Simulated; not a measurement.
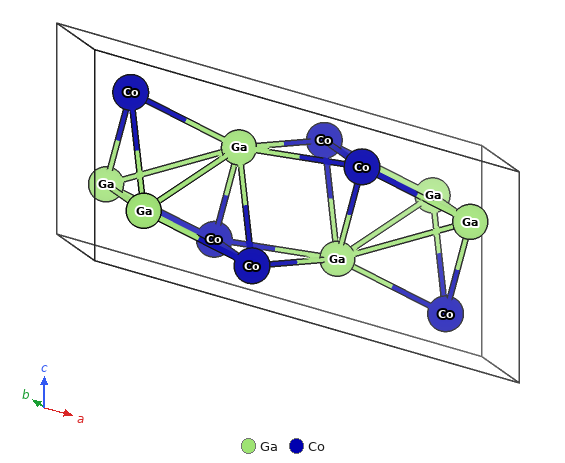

The image is a ball-and-stick drawing of a crystal, viewed slightly off an axis. The outline marks the conventional unit cell. Cell: a = 9.04 Å, b = 2.76 Å, c = 4.18 Å, α = 90.00°, β = 108.54°, γ = 90.00°.

The structure was taken from a random cell made by a generator, so it need not be a real form of the compound. Earlier steps of the study may have refined or changed the cell and positions. It was the input of a calculation with the program.

### Describe the crystal.

Composition: GaCo. It belongs to space group C2/m (No. 12) and has a base-centred monoclinic lattice. The cell comprises 4 formula units: 4 Ga, 4 Co. Neighbours within bonding distance: Ga 12 and Co 11.

Computational set-up: DFT PBE, scalar-relativistic, plane waves, PAW, plane-wave cutoff 420 eV, k-points about 0.13 Å⁻¹ apart, Gaussian smearing of 0.1 eV, collinear spins.

### Which atoms carry magnetic moments in this run, and how do they order?

The state reached is ferromagnetic. Sizes: Co 0.6 μB; net moment 1.1 μB in the run's cell of 4 atoms.

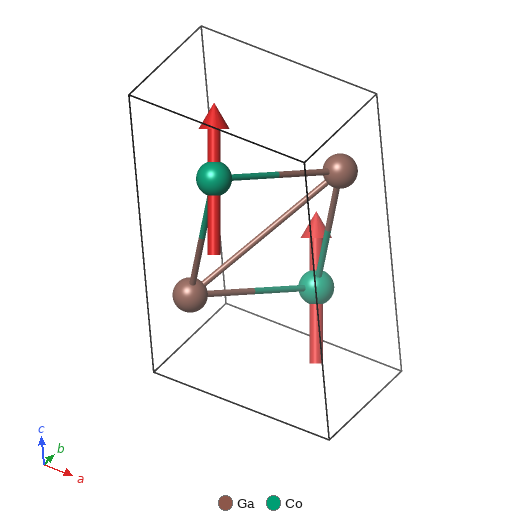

Site moments above 0.25 μB as arrows, small induced ones on non-metal atoms left out (red along the largest or up, blue against, purple across). The run's cell of 4 atoms is drawn in a reduced setting, so axes and origin can differ from the first picture.

### Is it conducting or gapped at this level?

No gap: in this calculation bands cross the Fermi level.

### What are the atomic charges by Bader's partition?

Ga +0.24 e; Co -0.24 e.

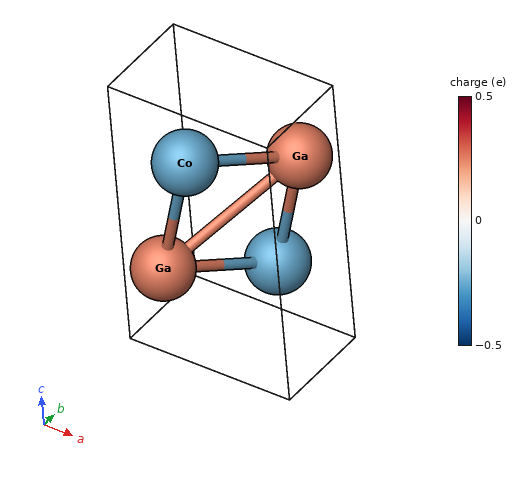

The atoms coloured by those charges. The run's cell of 4 atoms is drawn in a reduced setting, so axes and origin can differ from the first picture.

### Are forces and stress small enough to call this relaxed?

Yes. All forces vanish to within 0.01 eV/Å. The pressure is 0.0 GPa, close to zero.

Timing: the run behind this (4 atoms in its input, 2 SCF iterations) needed 65 s (wall time) on 4 threads of Intel Xeon 6975P-C (Granite Rapids), with a peak memory of 3.1 GiB. Command: `dft run input.yaml --threads 4 --pin off --max-ram 8192MiB --backend cpu --events-out ev --progress --plain --runs-dir out`. The host was shared, so the time is rough. The program was a development build.
